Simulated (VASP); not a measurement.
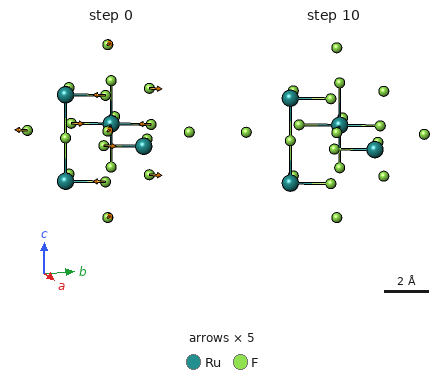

The structure of solid RuF5 (a generated structure, set up in I4/m) before (left) and after (right) a relaxation, at one scale. The orange arrows give the displacements (the part carried along by the change of the cell is left out), 5 times their true length.

A ball-and-stick model of the atoms within 4.2 Å of the atom that moves most (axes of the conventional cell (2 times the calculation's cell)), seen slightly off an axis. Lengths and directions refer to the drawn axes.

The run lets cell and atoms move.

Theory: Kohn-Sham DFT of a periodic cell, PBE, VASP PAW PBE potentials, recommended (VASP 6.6.1).

The input:
```
  PREC = Normal
  ENCUT = 520
  EDIFF = 1E-4
  ISMEAR = 0
  SIGMA = 0.15
  LREAL = F
  LASPH = T
  NELM = 60
  ALGO = Fast
  ISIF = 3
  LWAVE = F
  LCHARG = F
  GGA = PE
  IBRION = 2
  NSW = 24
  EDIFFG = -0.08
```

Command:
```bash
cat potpaw_PBE.64/Ru_pv/POTCAR potpaw_PBE.64/F/POTCAR > POTCAR
mpirun -np 1 vasp_std > vasp.out
```

> Summarise the run.

The largest moves relative to the cell, 0.13 Å, are those of F atoms. Ru stays in place. The volume changes by +15.3 %, with a = b 5.820 → 6.307 Å (+8.4 %), c 4.000 → 3.929 Å (−1.8 %). Some distances before and after: F–Ru 2.000 → 1.965 Å, F–Ru 1.822 → 1.852 Å. The space group stays I4/m (No. 87). The energy falls by 58.4 meV per atom in 10 geometry steps. Largest force component: 0.61 eV/Å at the start, 0.043 eV/Å at the end. Pressure: 9.26 GPa at the start and 0.09 GPa at the end. At step 1 the optimiser overshot: the energy rose above the start, and later steps came back. The volume changes by over a tenth within one run on a fixed set of plane waves, so the end point should be relaxed again from the new cell.

The PBE cell relaxation behind this (6 atoms in its input) took 2.6 min on one MPI rank of Intel Xeon Platinum 8375C (Ice Lake). The host was shared with other jobs, which can slow a run.
